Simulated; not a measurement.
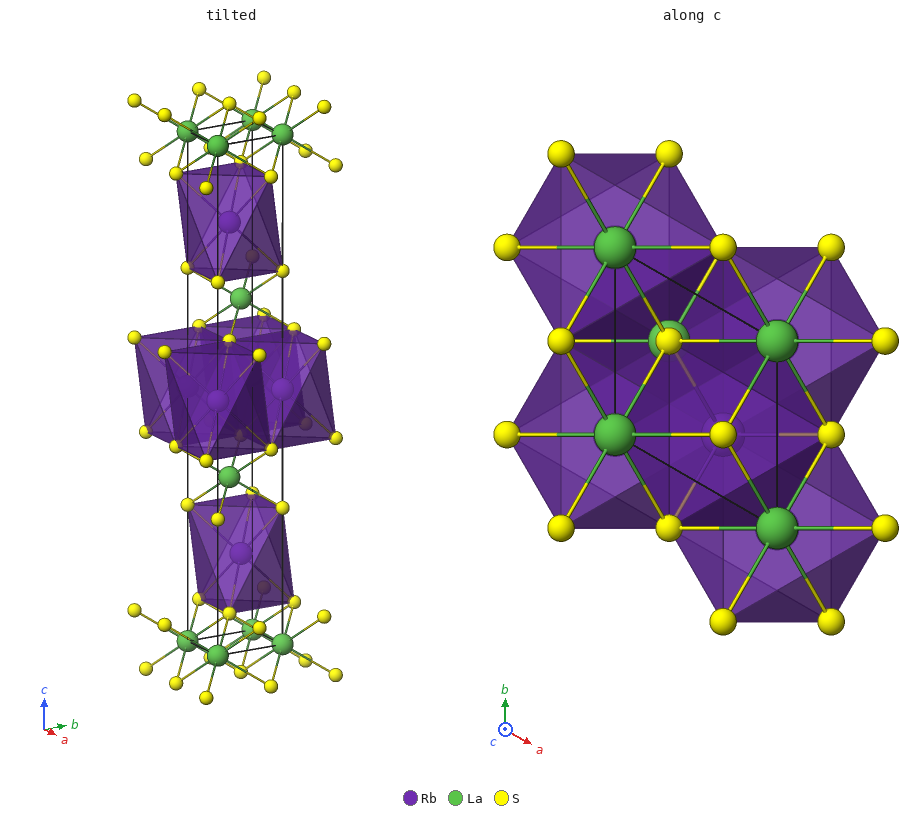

Polyhedral representation of a periodic structure, projected slightly off an axis and along the c axis. The conventional unit cell is drawn as a box. Some neighbours outside the box are added.

RbLaS2, α-NaFeO₂ type, space group R-3m (No. 166), a = 4.328 Å, b = 4.328 Å, c = 23.049 Å, α = 90.00°, β = 90.00°, γ = 120.00°. Starting structure: a structure type known for this compound. Earlier steps of the study may have refined or changed the cell and positions. The program was used for an electronic-structure calculation on it.

This one geometry was computed with an electronic-structure code (DFT, plane waves, PAW) at four levels of theory: LDA, r2SCAN, PBE with spin-orbit coupling and PBEsol.

Q: Which level gives the highest pressure at this volume, and what does that say about its equilibrium volume?

A: Highest: r2SCAN (-0.2 GPa) and PBE with spin-orbit coupling (0.0 GPa), which points to the largest equilibrium volume. Lowest, with the smallest volume: LDA (-3.4 GPa). Levels within 0.5 GPa of each other can't be told apart.

Q: How does the band gap change with the level of theory?

A: LDA: a gap of 2.49 eV on the k-mesh; PBEsol: a gap of 2.57 eV on the k-mesh; PBE with spin-orbit coupling: a gap of 2.63 eV on the k-mesh; r2SCAN: a gap of 3.02 eV on the k-mesh.

Q: Collect the results in a table.

A:
| level | cutoff (eV) | k-mesh of the run's cell | gap (eV) | pressure (GPa) |
| --- | --- | --- | --- | --- |
| LDA | 420 | 10×10×10 | 2.49 | -3.4 |
| r2SCAN | 500 | 10×10×10 | 3.02 | -0.2 |
| PBE with spin-orbit coupling | 420 | 10×10×10 | 2.63 | 0.0 |
| PBEsol | 420 | 10×10×10 | 2.57 | -2.0 |

Gaps are taken on the k-mesh, the band path or extra points of each run.

Wall-clock times with 4 atoms in the input: LDA single point, 11 s; PBEsol single point, 12 s; r2SCAN single point, 30 s; PBE single point with spin-orbit coupling, 1.7 min. They ran on 2 threads of Arm Neoverse V1. Launch command: `dft run input.yaml --threads 2 --pin off --max-ram 2662MiB --backend cpu --events-out ev --progress --plain --runs-dir out`. Each time covers all that its run computed. The hosts were shared, so the times are rough. The program was a development build.
